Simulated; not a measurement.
## Geometry relaxation of Cu

The run: geometry relaxation of Cu (1 atom in the cell). Method and program: DFT, PBE, PAW with the program's default frozen-core files, scalar-relativistic, no spin polarisation.

Its volume is 0.45 times that of the source entry. It belongs to a series of runs on one base structure; here: shape and atoms relaxed at 0.45 of the volume.

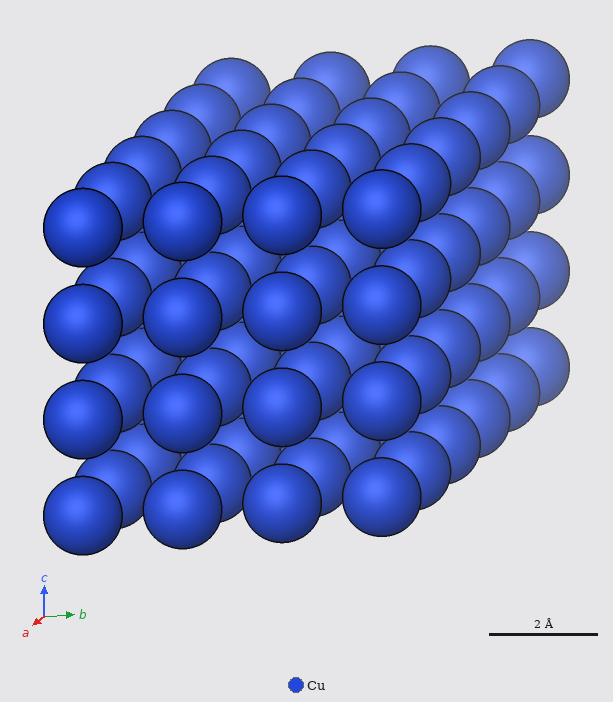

Fig. 1: The starting structure (spheres-only view of the cell of the calculation, repeated 5 × 3 × 3, seen slightly off an axis).

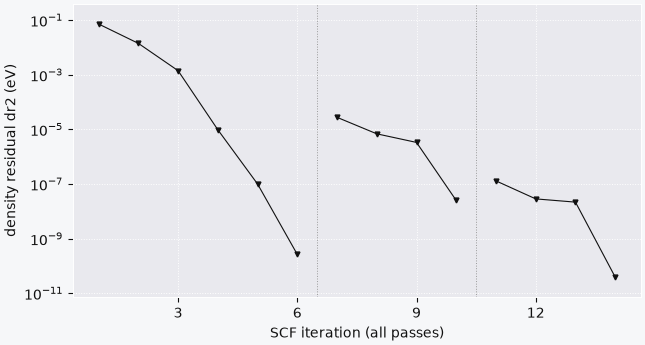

Fig. 2: Convergence of the self-consistent field: density residual dr2 against the SCF iteration. The dotted lines part the SCF passes of the relaxation: geometry steps, rejected trials and re-solves on a re-selected basis. The passes take 6, 4 and 4 iterations.

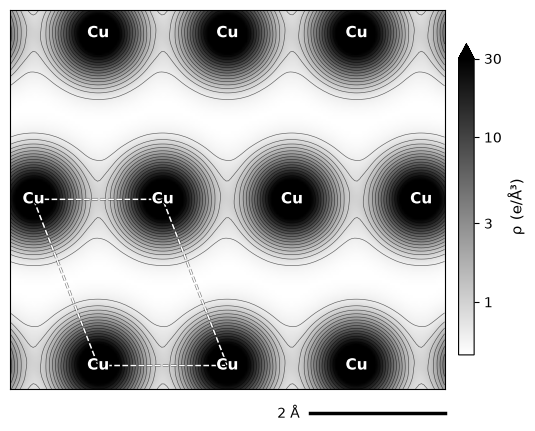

Fig. 3: Valence electron density on the (011) plane of the conventional cell. The plane passes through Cu nuclei. Cu–Cu (1.92 Å): ρ at the midpoint is about 0.99 e/Å³. Away from the nuclei the density in this plane falls to 0.48 e/Å³ at its lowest. In a PAW calculation such maps are meaningful between the atoms, not at the nuclei.

The input and output of the run follow.

## The input
```yaml
crystal:
  lattice:
    - [1.9079622712, 0.0, 0.0]
    - [-0.9539811356, 1.6523437963, 0.0]
    - [0.0, 0.0, 1.8571654566]
  atoms:
    - { symbol: Cu, position: [0.0, 0.0, 0.0] }
kpoints:
  mp_grid: { grid: [17, 17, 16] }
scf:
  occupations: { method: fermi_dirac, width: 0.05 }
hamiltonian:
  xc: pbe
  pseudopotentials: { kind: paw }
output:
  forces: true
  stress: true
  write_density: true
  write_potential: true
  elf: true
  volumetric_format: npy
relax:
  f_tol: 0.005
  max_steps: 30
  cell: { stress_tol: 0.64, fix: [volume] }
```

Launch command:
```bash
dft run input.yaml --threads 1 --pin off --max-ram 2048MiB --backend cpu --events-out ev --progress --plain --runs-dir out
```

## Log
```
Engine: dft, aarch64-unknown-linux-gnu
Pseudopotentials: kind: paw
Pseudopotential: Cu, paw, valence charge 19, recommended cutoff 420 eV (normal), Cu.paw
Functional definition: PBE
  parameter kappa = 0.804
  parameter beta = 0.06672455060314922
  exchange = pbe_x(kappa = kappa, mu = beta*pi^2/3)
  correlation = pbe_c(beta = beta)
Crystal: 1 atoms, lattice volume = 5.855 Å³
Basis set: ecut = 420 eV, 109 PW (Γ), exchange–correlation on 30×30×30 points (8 copies of the dense FFT grid, shifted against one another)
Bands: 14, of which v1, the nominal top of the filled ones, is band 10 counted from 1 (9 counted from 0)
Symmetry: 24 space group operations
Space group: P6/mmm (ITA 191), of the structure as read, at distance tolerance 1.8e-5 Å
k-points: 297 of 4624
Non-local potential: Cu, projectors of the file, l = 0: 3, l = 1: 2, l = 2: 3, l = 3: 1
PAW form: soft (Blöchl's): semilocal exchange-correlation on the pseudo side does not see the compensation charge
PAW one-centre angular grid: Cu, 590 points (default); XC on 64 Gauss nodes
Initial density: superposition of atomic densities (neutral atoms: chi_scale 0, normalization atom), corrected by the library's trained network
Initial wavefunctions: pseudopotential atomic-orbital guess
Functional: x = pbe(κ = 0.804, μ = 0.2195149727645171), c = pbe(β = 0.06672455060314922)
SCF iter   1: F=—  HF=-6618.039976 eV  |F-HF|=—  |Δ(HF+E_count)|=         —  Δρ=4.92e-2  dr2=7.21e-2  ethr=1.77e-3  ⟨swp⟩=5.5  Hψ=23327  notcnv=0
preconditioner: auto → none  [metal: Δε(μ)=0.050 eV  Ē_g=28.675 eV  σ=0.050 eV  W_gap=0.24  n_scr=0 (ndim 8)  ℏωp=50.9 eV  f_vac=0.000  D(μ)=0.16/eV (n_scr^D=0)]
SCF iter   2: F=—  HF=-6618.031220 eV  |F-HF|=—  |Δ(HF+E_count)|=   8.76e-3  Δρ=2.47e-2  dr2=1.41e-2  ethr=3.79e-4  ⟨swp⟩=3.0  Hψ=9817  notcnv=0  defer=113
SCF iter   3: F=—  HF=-6618.022365 eV  |F-HF|=—  |Δ(HF+E_count)|=   8.86e-3  Δρ=6.67e-3  dr2=1.41e-3  ethr=7.44e-5  ⟨swp⟩=3.0  Hψ=8041  notcnv=0  defer=113
SCF iter   4: F=—  HF=-6618.023598 eV  |F-HF|=—  |Δ(HF+E_count)|=   1.23e-3  Δρ=6.38e-4  dr2=9.70e-6  ethr=7.44e-6  ⟨swp⟩=2.2  Hψ=6745  notcnv=0  defer=113
SCF iter   5: F=—  HF=-6618.023600 eV  |F-HF|=—  |Δ(HF+E_count)|=   2.16e-6  Δρ=7.03e-5  dr2=1.00e-7  ethr=5.10e-8  ⟨swp⟩=2.4  Hψ=6683  notcnv=0  defer=113
SCF iter   6: F=-6618.023600 eV  HF=-6618.023600 eV  |F-HF|=1.14e-9  |Δ(HF+E_count)|=   5.31e-8  Δρ=3.46e-6  dr2=2.64e-10  ethr=5.26e-10  ⟨swp⟩=7.8  Hψ=22828  notcnv=0
SCF 1 converged in 6 iterations: F = -6618.023600 eV  dr2 = 2.64e-10
  greatest PAW one-centre occupation: 1.000 electrons in one spin orbital (limit 2), on the Cu atom at site 0 (counted from 0), in its partial waves of l = 0
relax step   1: F+E_penalty+E_count = -6618.02360007 eV  Δ(F+E_penalty+E_count) = +0.000e0 eV  max|allowed force component| = 0.000e0 eV/Å  Δτ_max = 0.0000 Å  P = +661.443 GPa  Ω = 5.855 Å³  fix = [volume]  reactions: volume +661.443 GPa  (6 SCF iters, dr2 threshold 1.00e-7 eV, accepted)
Initial density: handed on by an earlier stage of this run
Initial wavefunctions: those handed on with the density
iter 1 solved again at ethr=1.42e-7 eV; its pass at ethr=3.10e-3 eV (dr2=2.71e-5 eV) is discarded
SCF iter   1: F=—  HF=-6618.049659 eV  |F-HF|=—  |Δ(HF+E_count)|=         —  Δρ=1.27e-3  dr2=2.76e-5  ethr=1.42e-7  ⟨swp⟩=3.0  Hψ=32792  notcnv=0
preconditioner: auto → none  [metal: Δε(μ)=0.096 eV  Ē_g=28.469 eV  σ=0.050 eV  W_gap=0.40  n_scr=0 (ndim 8)  ℏωp=50.9 eV  f_vac=0.000  D(μ)=0.16/eV (n_scr^D=0)]
SCF iter   2: F=—  HF=-6618.049767 eV  |F-HF|=—  |Δ(HF+E_count)|=   1.08e-4  Δρ=6.30e-4  dr2=6.87e-6  ethr=1.42e-7  ⟨swp⟩=2.3  Hψ=5212  notcnv=0
SCF iter   3: F=—  HF=-6618.049810 eV  |F-HF|=—  |Δ(HF+E_count)|=   4.29e-5  Δρ=3.53e-4  dr2=3.33e-6  ethr=3.62e-8  ⟨swp⟩=2.2  Hψ=6575  notcnv=0
SCF iter   4: F=-6618.049808 eV  HF=-6618.049808 eV  |F-HF|=3.80e-8  |Δ(HF+E_count)|=   1.59e-6  Δρ=4.23e-5  dr2=2.49e-8  ethr=5.26e-10  ⟨swp⟩=6.5  Hψ=26187  notcnv=0
SCF 2 converged in 4 iterations: F = -6618.049808 eV  dr2 = 2.49e-8
relax step   2: F+E_penalty+E_count = -6618.04980812 eV  Δ(F+E_penalty+E_count) = -2.621e-2 eV  max|allowed force component| = 0.000e0 eV/Å  Δτ_max = 0.0000 Å  P = +658.839 GPa  Ω = 5.855 Å³  energy of the carried Pulay correction = +1.162e-5 eV  fix = [volume]  reactions: volume +658.839 GPa  (4 SCF iters, dr2 threshold 1.00e-7 eV, accepted)
Initial wavefunctions: pseudopotential atomic-orbital guess (no wavefunctions were taken with the density)
iter 1 solved again at ethr=1.24e-9 eV; its pass at ethr=3.10e-3 eV (dr2=2.36e-7 eV) is discarded
SCF iter   1: F=—  HF=-6618.049776 eV  |F-HF|=—  |Δ(HF+E_count)|=         —  Δρ=1.20e-4  dr2=1.30e-7  ethr=1.24e-9  ⟨swp⟩=4.6  Hψ=38052  notcnv=0
preconditioner: auto → none  [metal: Δε(μ)=0.096 eV  Ē_g=28.470 eV  σ=0.050 eV  W_gap=0.40  n_scr=0 (ndim 8)  ℏωp=50.9 eV  f_vac=0.000  D(μ)=0.16/eV (n_scr^D=0)]
SCF iter   2: F=—  HF=-6618.049777 eV  |F-HF|=—  |Δ(HF+E_count)|=   6.32e-7  Δρ=5.80e-5  dr2=2.85e-8  ethr=6.87e-10  ⟨swp⟩=1.5  Hψ=4978  notcnv=0
SCF iter   3: F=—  HF=-6618.049777 eV  |F-HF|=—  |Δ(HF+E_count)|=   3.31e-8  Δρ=3.09e-5  dr2=2.17e-8  ethr=1.50e-10  ⟨swp⟩=2.1  Hψ=6160  notcnv=0
SCF iter   4: F=-6618.049777 eV  HF=-6618.049777 eV  |F-HF|=7.28e-12  |Δ(HF+E_count)|=   8.04e-9  Δρ=1.46e-6  dr2=3.91e-11  ethr=8.62e-12  ⟨swp⟩=6.1  Hψ=23975  notcnv=0
SCF 3 converged in 4 iterations: F = -6618.049777 eV  dr2 = 3.91e-11
relax step   3: F+E_penalty+E_count = -6618.04977668 eV  Δ(F+E_penalty+E_count) = +3.143e-5 eV  max|allowed force component| = 0.000e0 eV/Å  Δτ_max = 0.0000 Å  P = +658.822 GPa  Ω = 5.855 Å³  fix = [volume]  reactions: volume +658.822 GPa  stress off target by 1.67e-1 GPa on what of the cell is left free  SCF on the basis re-selected at this cell (its energy is not comparable with the rows above)  (4 SCF iters)
basis re-selected at this cell: Δ(F+E_penalty+E_count) = +3.143e-5 eV, ΔP = -0.017 GPa vs the last step (what re-selecting the basis moved, of the pressure what is left beyond the Pulay correction that the steps carried, after the strain that the cell walked since its last selection, with what the two solves' SCF thresholds leave and, on support functions, any second-order correction that the steps lacked; it is no measure of the basis error at this ecutwfc). This SCF's stress stands 1.67e-1 GPa from its target on what of the cell is left free (relax.cell.stress_tol is 6.40e-1 GPa) and its largest allowed force component is 0.00e0 eV/Å (relax.f_tol is 5.00e-3 eV/Å): within both
SCF converged after 4 iterations
Free energy (F): -6618.049777 eV
Harris-Foulkes:  -6618.049777 eV  (|F-HF|=7.28e-12)
Internal energy: -6618.048431 eV  (E = F + TS)
E sigma→0 (E₀):  -6618.049104 eV
Entropy (-TS):   -0.001345 eV (-1.345 meV/atom)
Fermi energy:    39.045503 eV
--- Per-component energies (eV) ---
  E_band       = -1.263049
  E_kinetic    = 317.668982
  E_local      = -2768.639233  (includes V_loc(G=0)·N_el)
  E_nonlocal   = 410.063703
  E_hartree    = 1314.866361
  E_xc         = -96.478909
  E_vxc        = -125.021123  (∫ρ·V_xc dr)
  E_paw        = -1670.963156  (= ΣΔE_a)
  E_vpaw       = -465.068447  (= ΣTr[D̂ρ^β])
  E_aug_tail   = 0.000325  (compensation charges beyond the density's cutoff)
  E_ewald      = -4124.566503
  E_smearing   = -0.001345  (= −TS)
  E_closure    = -0.000000  (closes the sum)
  Σ components = -6618.049777   (vs F -6618.049777, Δ=0.00e0)
--- Forces (eV/Å), atoms counted from 1 ---
  atom   1  Cu     0.00000000     0.00000000     0.00000000
  max |Σ_I F_I| component: 3.29e-32 eV/Å
--- Stress (GPa, compression-positive) ---
      658.738546       0.000000      -0.000000
        0.000000     658.738546      -0.000000
       -0.000000      -0.000000     658.988913
  P = ⅓ Tr σ = 658.8220 GPa (6588.220 kbar)
--- Band table (eV; the first three rows and the last of 297) ---
  k-point 0: bands = ["-76.9138", "-33.3810", "-33.3810", "-33.2481", "22.8169", "28.3150", "32.0143", "32.0143", "36.5752", "36.5752", "65.8222", "66.6336", "74.3768", "77.3955"]
  k-point 1: bands = ["-76.9031", "-33.3754", "-33.3754", "-33.3180", "23.0102", "28.4524", "32.0412", "32.0412", "36.4676", "36.4676", "63.9448", "66.7919", "76.3477", "77.7004"]
  k-point 2: bands = ["-76.8713", "-33.5162", "-33.3592", "-33.3592", "23.5693", "28.8562", "32.1183", "32.1183", "36.1663", "36.1663", "60.4521", "67.2668", "78.6588", "78.6588"]
  k-point 296: bands = ["-76.2310", "-34.6553", "-34.3785", "-34.1869", "28.3720", "29.3411", "32.2022", "33.2637", "37.6858", "52.3896", "54.0818", "56.2587", "56.9975", "57.3725"]
--- Relaxed structure (2 steps of the walk, 2 accepted, 1 SCFs on fresh bases) ---
  F+E_penalty+E_count = -6618.04977668 eV   max|allowed force component| = 0.000e0 eV/Å   (the final SCF, on the basis selected at the relaxed cell)
  cell:  # Å, volume = 5.8549 Å³
    - [1.9227196688192942, 0.0, 0.0]
    - [-0.9613598344096471, 1.6651240775535112, -2.346722827432253e-19]
    - [0.0, -2.6376185035177044e-19, 1.8287663595009196]
  atoms:
    - { symbol: Cu, position: [0.0, 0.0, 0.0] }
```

## File rho_z.tsv
```
# z_ang	rho[e/angstrom^3]
# format = dft-planar-average/11
# lattice	1.922719669	0.000000000	0.000000000
# lattice	-0.961359834	1.665124078	-0.000000000
# lattice	0.000000000	-0.000000000	1.828766360
# sites	1
# site	29	0.000000000	0.000000000	0.000000000
0.000000	8.361768e0
0.121918	7.411450e0
0.243836	5.267310e0
0.365753	3.191960e0
0.487671	1.818945e0
0.609589	1.090566e0
0.731507	7.524686e-1
0.853424	6.249302e-1
0.975342	6.249302e-1
1.097260	7.524686e-1
1.219178	1.090566e0
1.341095	1.818945e0
1.463013	3.191960e0
1.584931	5.267310e0
1.706849	7.411450e0
```

## Trajectory as extended XYZ (Å, eV, eV/Å), 3 frames, from step=1 to step=3
```
1
Lattice="1.9080 0.0000 0.0000 -0.9540 1.6523 0.0000 0.0000 0.0000 1.8572" Properties=species:S:1:pos:R:3:forces:R:3 step=1 energy=-6618.02360 pressure_GPa=661.44
Cu    0.0000    0.0000    0.0000    0.0000   0.0000   0.0000
1
Lattice="1.9227 0.0000 0.0000 -0.9614 1.6651 0.0000 0.0000 0.0000 1.8288" Properties=species:S:1:pos:R:3:forces:R:3 step=2 energy=-6618.04981 pressure_GPa=658.84
Cu    0.0000    0.0000    0.0000    0.0000   0.0000   0.0000
1
Lattice="1.9227 0.0000 0.0000 -0.9614 1.6651 0.0000 0.0000 0.0000 1.8288" Properties=species:S:1:pos:R:3:forces:R:3 step=3 energy=-6618.04978 pressure_GPa=658.82
Cu    0.0000    0.0000    0.0000    0.0000   0.0000   0.0000
```

## Summary

- outcome: converged
- space group (tolerance 0.01 Å): P6/mmm (191)
- electrons treated: 19
- free energy: −6618.0498 eV
- Fermi energy: 39.046 eV
- pressure: 658.82 GPa
- final volume: 5.85 Å³
- largest force (length of the vector) at the end: under 0.001 eV/Å
- final cell: a = 1.923 Å, b = 1.923 Å, c = 1.829 Å, α = 90.00°, β = 90.00°, γ = 120.00°
- hardware: 1 thread of Arm Neoverse V1, 24 GiB of memory available, shared host
- wall time: 7.2 s
- peak memory: 0.3 GiB

## Notes

The cell is under a pressure of 659 GPa at this level, so it is not at its equilibrium volume.
